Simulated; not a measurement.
## Zn86Mg10O96: single-point calculation (part 4 of 4)

Continued. System: Zn86Mg10O96 (192 atoms in the cell). Method: DFT, HSE06 with spin-orbit coupling, PAW, plane waves; cutoff 420 eV, 1×1×1 k-mesh, Fermi–Dirac smearing of 0.01 eV. The structure was built on a prototype by a generator; it need not be a known phase.

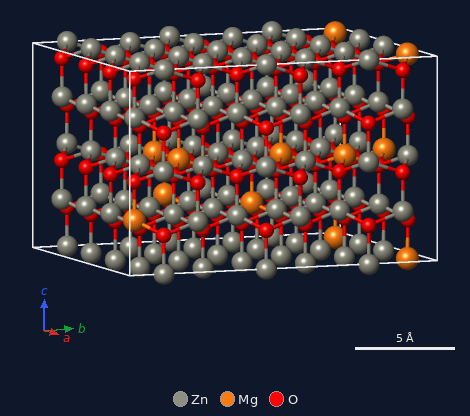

**Figure 1.** The structure (ball-and-stick view of the cell of the calculation, seen slightly off an axis).

What the program printed, continued
```
--- Forces (eV/Å), atoms counted from 1 ---
  atom   1  Zn    -0.00400325    -0.00974360    -0.01540676
  atom   2  Zn     0.00074487    -0.02625227    -0.01221583
  atom   3  Zn    -0.02080315     0.00982661     0.00107570
  atom   4  Zn    -0.00255638    -0.00146258    -0.01092815
  atom   5  Zn    -0.00126989    -0.00705884    -0.01453109
  atom   6  Zn     0.00094897    -0.00723327    -0.01247212
  atom   7  Zn     0.02610373     0.01483705    -0.01169591
  atom   8  Zn    -0.00697485    -0.00884403    -0.01826922
  atom   9  Zn     0.00098534    -0.00132695    -0.01421671
  atom  10  Zn     0.01148445     0.00290720    -0.00586093
  atom  11  Zn     0.00004509    -0.00179327    -0.01001675
  atom  12  Zn     0.00325692    -0.03573703    -0.01196963
  atom  13  Zn    -0.00069789     0.00452916    -0.01906305
  atom  14  Zn    -0.00339863     0.01679851    -0.02303794
  atom  15  Zn     0.00151932    -0.01536507    -0.02356764
  atom  16  Zn    -0.01413421    -0.02182963     0.00186132
  atom  17  Zn     0.00011732     0.00932005    -0.02074163
  atom  18  Zn    -0.00847373    -0.00606946     0.00215430
  atom  19  Zn    -0.00220767    -0.00375937    -0.01085088
  atom  20  Zn     0.00008708    -0.00310295    -0.01317246
  atom  21  Zn     0.00100414    -0.00785966    -0.01002745
  atom  22  Zn     0.01142043    -0.01415665    -0.01907253
  atom  23  Zn     0.00169521     0.00864679    -0.02031813
  atom  24  Zn    -0.00236697    -0.02559010    -0.01617708
  atom  25  Zn    -0.00286256     0.01367977    -0.01086983
  atom  26  Zn     0.00971744    -0.00662003    -0.01788166
  atom  27  Zn     0.01044601    -0.00979334    -0.00389999
  atom  28  Zn     0.00253443     0.00963957    -0.02194945
  atom  29  Zn    -0.00796175    -0.00881919    -0.02097243
  atom  30  Zn     0.00991787    -0.00090721    -0.00411809
  atom  31  Zn     0.00234437    -0.00464197    -0.01237501
  atom  32  Zn     0.00813544    -0.01385746    -0.02124965
  atom  33  Zn    -0.01319278     0.00124476    -0.01655537
  atom  34  Zn     0.00483539    -0.01252701    -0.00448810
  atom  35  Zn    -0.00212613    -0.00100729    -0.01259797
  atom  36  Zn    -0.01796635     0.00005593    -0.00849553
  atom  37  Zn     0.01245993    -0.00808308    -0.01946791
  atom  38  Zn     0.00503285    -0.00993031    -0.01098792
  atom  39  Zn    -0.01154660    -0.00039433    -0.02533735
  atom  40  Zn     0.01475609     0.00184815    -0.01474684
  atom  41  Zn    -0.01044320    -0.01349625    -0.02268911
  atom  42  Zn    -0.01268173     0.00320110    -0.01594845
  atom  43  Zn     0.00897145    -0.01426334    -0.01949488
  atom  44  Zn    -0.03376044    -0.01570995    -0.02067316
  atom  45  Zn     0.02424584     0.00683674    -0.02966285
  atom  46  Zn     0.01033704     0.01066461    -0.01753690
  atom  47  Zn    -0.01620116    -0.01668441    -0.00228873
  atom  48  Zn     0.01016959    -0.00164679    -0.00196607
  atom  49  Zn     0.01173992    -0.00425429    -0.00505887
  atom  50  Zn     0.00372558     0.00696179    -0.01273846
  atom  51  Zn    -0.00071540     0.03009297    -0.01531785
  atom  52  Zn    -0.00901463     0.01264365    -0.01890432
  atom  53  Zn     0.01522005    -0.00291470    -0.01606359
  atom  54  Zn    -0.00898923    -0.01346212     0.01525297
  atom  55  Zn    -0.00362389     0.00327290    -0.01416736
  atom  56  Zn    -0.00449898     0.00686672    -0.01401402
  atom  57  Zn     0.00088680     0.00384920    -0.01191415
  atom  58  Zn    -0.01840010    -0.00288647    -0.01610029
  atom  59  Zn     0.00282143     0.00020617    -0.01242858
  atom  60  Zn    -0.00206468     0.00294835    -0.01099203
  atom  61  Zn    -0.00249309     0.00520377    -0.00587700
  atom  62  Zn     0.00386082    -0.01148564     0.00586399
  atom  63  Zn    -0.01169059     0.00163177    -0.00001639
  atom  64  Zn     0.00863884    -0.00966589    -0.00986078
  atom  65  Zn     0.00280201     0.00934694    -0.01654438
  atom  66  Zn     0.01114506    -0.02481880     0.00754736
  atom  67  Zn     0.00167690     0.02495160    -0.01554593
  atom  68  Zn    -0.01033124     0.02060727    -0.00966751
  atom  69  Zn     0.01544082    -0.00386565    -0.01650757
  atom  70  Zn    -0.00158047    -0.00411716    -0.01192210
  atom  71  Zn    -0.00814335    -0.00456842    -0.00351965
  atom  72  Zn     0.00169352     0.00292965    -0.01687322
  atom  73  Zn    -0.00304821     0.01801549    -0.00731064
  atom  74  Zn     0.00162223     0.01176845    -0.00877681
  atom  75  Zn    -0.00184232    -0.00350223     0.00361099
  atom  76  Zn     0.00200735     0.00590101    -0.01217050
  atom  77  Zn    -0.01495968    -0.00863010    -0.01860885
  atom  78  Zn     0.00368876    -0.00196320     0.01185424
  atom  79  Zn    -0.00248531    -0.00234759    -0.01155372
  atom  80  Zn     0.00651269     0.01285067    -0.00426077
  atom  81  Zn    -0.00410960     0.01198997    -0.00522322
  atom  82  Zn    -0.01370315     0.00680710     0.00614310
  atom  83  Zn     0.00253367     0.00195678    -0.01391752
  atom  84  Zn     0.01016633    -0.00815847    -0.00805332
  atom  85  Zn     0.00002814     0.01255504    -0.00847440
  atom  86  Zn     0.00562662    -0.00426083    -0.00672160
  atom  87  Mg    -0.00076944     0.00664555    -0.00631578
  atom  88  Mg     0.00139414     0.00676382    -0.03143437
  atom  89  Mg     0.02095523     0.02028779    -0.00519833
  atom  90  Mg     0.01877951     0.01796720     0.00081654
  atom  91  Mg    -0.01700043     0.01993231     0.00646870
  atom  92  Mg    -0.01692181     0.00985522     0.00449854
  atom  93  Mg     0.02884520     0.00500368    -0.01733341
  atom  94  Mg    -0.01780320    -0.02927125     0.01398239
  atom  95  Mg    -0.00693344    -0.02712248     0.00330038
  atom  96  Mg     0.02121377     0.03854223     0.00812213
  atom  97  O     -0.12349908    -0.07729368     0.06440653
  atom  98  O      0.00208752     0.00052434     0.01064275
  atom  99  O     -0.00561756     0.00504284     0.01354798
  atom 100  O     -0.00283692     0.00181909     0.01014408
  atom 101  O      0.00204114     0.14247994     0.05655675
  atom 102  O     -0.00010979    -0.00458110     0.01085767
  atom 103  O      0.12811777    -0.08189359     0.06258055
  atom 104  O     -0.00165471    -0.00279648     0.01148482
  atom 105  O      0.00589540     0.00510624     0.01375136
  atom 106  O      0.00026841     0.00398239     0.01063355
  atom 107  O      0.00475748    -0.00263983     0.00560995
  atom 108  O     -0.00452599    -0.00306662    -0.13263472
  atom 109  O     -0.12292829    -0.08268923     0.05968761
  atom 110  O      0.00340935    -0.00128769     0.01239210
  atom 111  O      0.00330127    -0.00310332     0.01090104
  atom 112  O      0.00056294     0.00192718     0.00969892
  atom 113  O     -0.00465928     0.00734896     0.00990599
  atom 114  O     -0.00219976     0.01123300     0.01043899
  atom 115  O      0.12227396    -0.07664803     0.06336938
  atom 116  O      0.00026906     0.00177924     0.01085988
  atom 117  O     -0.00493273    -0.00559016     0.00556225
  atom 118  O      0.00118022    -0.00290411    -0.13212513
  atom 119  O     -0.00322502     0.14949173     0.05883781
  atom 120  O     -0.00104050    -0.00335489     0.01259205
  atom 121  O      0.13128067    -0.08612262     0.06082490
  atom 122  O      0.00024332     0.00305436     0.01079895
  atom 123  O      0.00029811     0.00300316     0.01039493
  atom 124  O      0.00005918     0.00801408     0.00973007
  atom 125  O      0.00176777     0.00601092    -0.13079498
  atom 126  O     -0.00458175     0.00283610     0.00470456
  atom 127  O     -0.00200254    -0.00697766     0.00966933
  atom 128  O      0.00124433    -0.00295044     0.00935608
  atom 129  O     -0.00301486    -0.00005854     0.01221721
  atom 130  O     -0.00318382    -0.00131418     0.01015456
  atom 131  O     -0.12199254    -0.07325868     0.04584259
  atom 132  O     -0.00437116     0.00303205    -0.13684100
  atom 133  O      0.00170795     0.00144185     0.01000172
  atom 134  O      0.00263117     0.00250317     0.00943341
  atom 135  O      0.00068667     0.00451820     0.01277355
  atom 136  O     -0.00216866     0.00098490     0.00915151
  atom 137  O     -0.00279943     0.00125802     0.01100608
  atom 138  O     -0.00179295     0.00237276     0.00987162
  atom 139  O      0.00114514     0.00665387     0.00705283
  atom 140  O      0.00069609     0.01130180    -0.12919641
  atom 141  O      0.00739775     0.00442707     0.00426320
  atom 142  O      0.00353177     0.00592315    -0.13302788
  atom 143  O     -0.00689953     0.13574674    -0.07249360
  atom 144  O      0.00043141    -0.00046038     0.00573934
  atom 145  O     -0.00174861     0.00401379     0.01510121
  atom 146  O      0.00220124    -0.14481784     0.05244290
  atom 147  O      0.00048877    -0.00540421     0.01371083
  atom 148  O      0.00361025    -0.00557064     0.00920853
  atom 149  O     -0.00111919     0.00217789     0.00825917
  atom 150  O      0.00001477     0.00055208     0.01047591
  atom 151  O      0.13398233     0.07780210     0.06130547
  atom 152  O     -0.00592720    -0.00375312     0.01171376
  atom 153  O      0.00061417    -0.00685970    -0.13257954
  atom 154  O      0.00124010    -0.00422951     0.00700003
  atom 155  O     -0.00066387    -0.00336287     0.01205244
  atom 156  O     -0.00073521    -0.00344503     0.01003041
  atom 157  O      0.00680806    -0.15115430     0.05743156
  atom 158  O      0.00234969     0.00315370     0.01200003
  atom 159  O     -0.00116723     0.13556974     0.09857566
  atom 160  O      0.00007549    -0.00506223     0.01312978
  atom 161  O     -0.00434865    -0.14839729     0.05437941
  atom 162  O      0.00409913    -0.00007148     0.01232914
  atom 163  O      0.00530016    -0.00552552     0.01212351
  atom 164  O      0.00374993    -0.00238843     0.01022067
  atom 165  O     -0.00263715     0.00248675     0.01434247
  atom 166  O     -0.00034091     0.00793879     0.00848343
  atom 167  O     -0.00489334     0.00093022     0.01527190
  atom 168  O     -0.00595549     0.14453357     0.09875936
  atom 169  O     -0.00325536    -0.00213891    -0.13695907
  atom 170  O     -0.00396970    -0.13889361     0.03896226
  atom 171  O     -0.13489213     0.07387721     0.06002668
  atom 172  O      0.00115007    -0.00806124     0.01209559
  atom 173  O     -0.00015578    -0.14797814     0.05162828
  atom 174  O     -0.00655715    -0.00149643     0.01442945
  atom 175  O      0.11624145     0.07383840    -0.07334622
  atom 176  O     -0.00117826    -0.00274836     0.00811037
  atom 177  O      0.00280204    -0.00024201     0.01079644
  atom 178  O     -0.00004316     0.00021524     0.01025401
  atom 179  O      0.00250167     0.00225380     0.01491632
  atom 180  O     -0.13570021     0.08270520     0.06028013
  atom 181  O      0.00137450    -0.00551453     0.01050891
  atom 182  O      0.00096632    -0.00307998     0.01120609
  atom 183  O     -0.12601519     0.07338890     0.05804315
  atom 184  O     -0.00105250    -0.00126491     0.01045705
  atom 185  O      0.11030838    -0.05853160     0.09736902
  atom 186  O     -0.00034170     0.00373161     0.01367833
  atom 187  O      0.12571729     0.08579825     0.05651246
  atom 188  O     -0.00068617     0.00204588     0.01605966
  atom 189  O     -0.12474941     0.09048592     0.05900457
  atom 190  O     -0.00027322     0.00615078     0.01010367
  atom 191  O     -0.11378534    -0.06106742     0.09949746
  atom 192  O      0.13982577     0.08314528     0.06271277
  max |Σ_I F_I| component: 4.25e-3 eV/Å
--- Band table (eV) ---
  k-point 0: bands = ["-71.2983", "-71.2983", "-71.2945", "-71.2945", "-71.2874", "-71.2874", "-71.2870", "-71.2870", "-71.2863", "-71.2863", ... 1882 levels left out ..., "15.4781", "15.4781", "15.4934", "15.4934", "15.4974", "15.4974", "15.5123", "15.5123", "15.5611", "15.5611", "15.5864", "15.5864", "15.5917", "15.5917", "15.6582", "15.6582", "15.6828", "15.6828", "15.7249", "15.7249", "15.7341", "15.7341", "15.8929", "15.8929", "15.9286", "15.9286", "16.0171", "16.0171", "16.0250",
      "16.0250", "16.0386", "16.0386", "16.0426", "16.0426", "16.1185", "16.1185", "16.1354", "16.1354", "16.1832", "16.1832", "16.1929", "16.1929", "16.3046", "16.3046", "16.4201", "16.4201", "16.4577", "16.4577", "16.5619", "16.5619", "16.5695", "16.5695", "16.5727", "16.5727", "16.5834", "16.5834", "16.5944", "16.5944", "16.6109", "16.6109", "16.6257", "16.6257", "16.6389", "16.6389", "16.6817", "16.6817", "16.6877", "16.6877", "16.7429",
      "16.7429", "16.7538", "16.7538", "16.7640", "16.7640", "16.7762", "16.7762", "16.7862", "16.7862", "16.7949", "16.7949", "16.8057", "16.8057", "16.8085", "16.8085", "16.8346", "16.8346", "16.8462", "16.8462", "16.8611", "16.8611", "16.8722", "16.8722", "16.8953", "16.8953", "16.9060", "16.9060", "16.9110", "16.9110", "16.9169", "16.9169", "16.9354", "16.9354", "16.9515", "16.9515", "16.9603", "16.9603", "16.9699", "16.9699", "16.9821",
      "16.9821", "16.9853", "16.9853", "16.9974", "16.9974", "17.0169", "17.0169", "17.0264", "17.0264", "17.0374", "17.0374", "17.0460", "17.0460", "17.0566", "17.0566", "17.0899", "17.0899", "17.1004", "17.1004", "17.1513", "17.1513", "17.2122", "17.2122", "17.2277", "17.2277", "17.2527", "17.2527", "17.2678", "17.2678", "17.2940", "17.2940", "17.3401", "17.3401", "17.3560", "17.3560", "17.4069", "17.4069", "17.4228", "17.4228", "17.4332",
      "17.4332", "17.4484", "17.4484", "17.4551", "17.4551", "17.4688", "17.4688", "17.4722", "17.4722", "17.4921", "17.4921", "17.5740", "17.5740", "17.6395", "17.6395", "17.6586", "17.6586", "17.7157", "17.7157", "17.7353", "17.7353", "17.8287", "17.8287", "17.8475", "17.8475", "17.8661", "17.8661", "17.8862", "17.8862", "17.9256", "17.9256", "17.9559", "17.9559", "18.0106", "18.0106", "18.0180", "18.0180", "18.0864", "18.0864", "18.0946",
      "18.0946", "18.1393", "18.1393", "18.1797", "18.1797", "18.2093", "18.2093", "18.2388", "18.2388", "18.2865", "18.2865"]
--- Löwdin populations: 192 sites ---
  site symbol       q [e]
     0     Zn     10.5280
     1     Zn     10.5269
     2     Zn     10.5280
     3     Zn     10.5250
     4     Zn     10.5253
     5     Zn     10.5256
     6     Zn     10.5280
     7     Zn     10.5264
     8     Zn     10.5248
     9     Zn     10.5263
    10     Zn     10.5250
    11     Zn     10.5286
    12     Zn     10.5268
    13     Zn     10.5287
    14     Zn     10.5276
    15     Zn     10.5299
    16     Zn     10.5266
    17     Zn     10.5280
    18     Zn     10.5249
    19     Zn     10.5249
    20     Zn     10.5251
    21     Zn     10.5295
    22     Zn     10.5291
    23     Zn     10.5268
    24     Zn     10.5281
    25     Zn     10.5264
    26     Zn     10.5284
    27     Zn     10.5268
    28     Zn     10.5261
    29     Zn     10.5265
    30     Zn     10.5251
    31     Zn     10.5263
    32     Zn     10.5266
    33     Zn     10.5267
    34     Zn     10.5252
    35     Zn     10.5281
    36     Zn     10.5265
    37     Zn     10.5302
    38     Zn     10.5277
    39     Zn     10.5271
    40     Zn     10.5264
    41     Zn     10.5268
    42     Zn     10.5267
    43     Zn     10.5322
    44     Zn     10.5294
    45     Zn     10.5262
    46     Zn     10.5293
    47     Zn     10.5267
    48     Zn     10.5264
    49     Zn     10.5280
    50     Zn     10.5264
    51     Zn     10.5264
    52     Zn     10.5266
    53     Zn     10.5301
    54     Zn     10.5250
    55     Zn     10.5245
    56     Zn     10.5283
    57     Zn     10.5267
    58     Zn     10.5250
    59     Zn     10.5248
    60     Zn     10.5268
    61     Zn     10.5283
    62     Zn     10.5293
    63     Zn     10.5281
    64     Zn     10.5244
    65     Zn     10.5311
    66     Zn     10.5266
    67     Zn     10.5281
    68     Zn     10.5264
    69     Zn     10.5250
    70     Zn     10.5263
    71     Zn     10.5248
    72     Zn     10.5268
    73     Zn     10.5250
    74     Zn     10.5285
    75     Zn     10.5249
    76     Zn     10.5261
    77     Zn     10.5302
    78     Zn     10.5247
    79     Zn     10.5266
    80     Zn     10.5264
    81     Zn     10.5277
    82     Zn     10.5247
    83     Zn     10.5259
    84     Zn     10.5262
    85     Zn     10.5295
    86     Mg      8.4194
    87     Mg      8.4207
    88     Mg      8.4204
    89     Mg      8.4209
    90     Mg      8.4207
    91     Mg      8.4208
    92     Mg      8.4217
    93     Mg      8.4221
    94     Mg      8.4208
    95     Mg      8.4218
    96      O      7.3401
    97      O      7.3104
    98      O      7.3108
    99      O      7.3103
   100      O      7.3409
   101      O      7.3100
   102      O      7.3403
   103      O      7.3103
   104      O      7.3109
   105      O      7.3100
   106      O      7.3103
   107      O      7.3388
   108      O      7.3402
   109      O      7.3102
   110      O      7.3104
   111      O      7.3104
   112      O      7.3107
   113      O      7.3103
   114      O      7.3403
   115      O      7.3100
   116      O      7.3105
   117      O      7.3389
   118      O      7.3413
   119      O      7.3096
   120      O      7.3411
   121      O      7.3099
   122      O      7.3105
   123      O      7.3105
   124      O      7.3389
   125      O      7.3101
   126      O      7.3100
   127      O      7.3102
   128      O      7.3103
   129      O      7.3103
   130      O      7.3398
   131      O      7.3392
   132      O      7.3103
   133      O      7.3101
   134      O      7.3103
   135      O      7.3106
   136      O      7.3111
   137      O      7.3101
   138      O      7.3105
   139      O      7.3384
   140      O      7.3097
   141      O      7.3388
   142      O      7.3697
   143      O      7.3098
   144      O      7.3102
   145      O      7.3401
   146      O      7.3103
   147      O      7.3110
   148      O      7.3096
   149      O      7.3102
   150      O      7.3408
   151      O      7.3106
   152      O      7.3389
   153      O      7.3104
   154      O      7.3105
   155      O      7.3107
   156      O      7.3411
   157      O      7.3098
   158      O      7.3709
   159      O      7.3099
   160      O      7.3399
   161      O      7.3105
   162      O      7.3105
   163      O      7.3107
   164      O      7.3105
   165      O      7.3103
   166      O      7.3093
   167      O      7.3715
   168      O      7.3394
   169      O      7.3393
   170      O      7.3411
   171      O      7.3105
   172      O      7.3396
   173      O      7.3105
   174      O      7.3705
   175      O      7.3102
   176      O      7.3101
   177      O      7.3110
   178      O      7.3101
   179      O      7.3411
   180      O      7.3100
   181      O      7.3107
   182      O      7.3394
   183      O      7.3105
   184      O      7.3702
   185      O      7.3106
   186      O      7.3398
   187      O      7.3105
   188      O      7.3404
   189      O      7.3100
   190      O      7.3711
   191      O      7.3409
  spilling = 0.009070 (of n_electrons = 1708.000000)
```

Summary

```tsv
quantity	value
outcome	converged
space group (tolerance 0.01 Å)	P1 (1)
electrons treated	1708
free energy	−359152.2063 eV
Fermi energy	7.261 eV
largest force (length of the vector)	0.175 eV/Å
hardware	1 × NVIDIA GB300 Max-Q, 32 threads of Arm Neoverse-V2, 180 GiB of memory available, shared host
wall time	29 min (CPU time 4.7 h)
peak memory	54 GiB
```

The k-point mesh may be coarse for a cell of this size, so the results may not be converged.
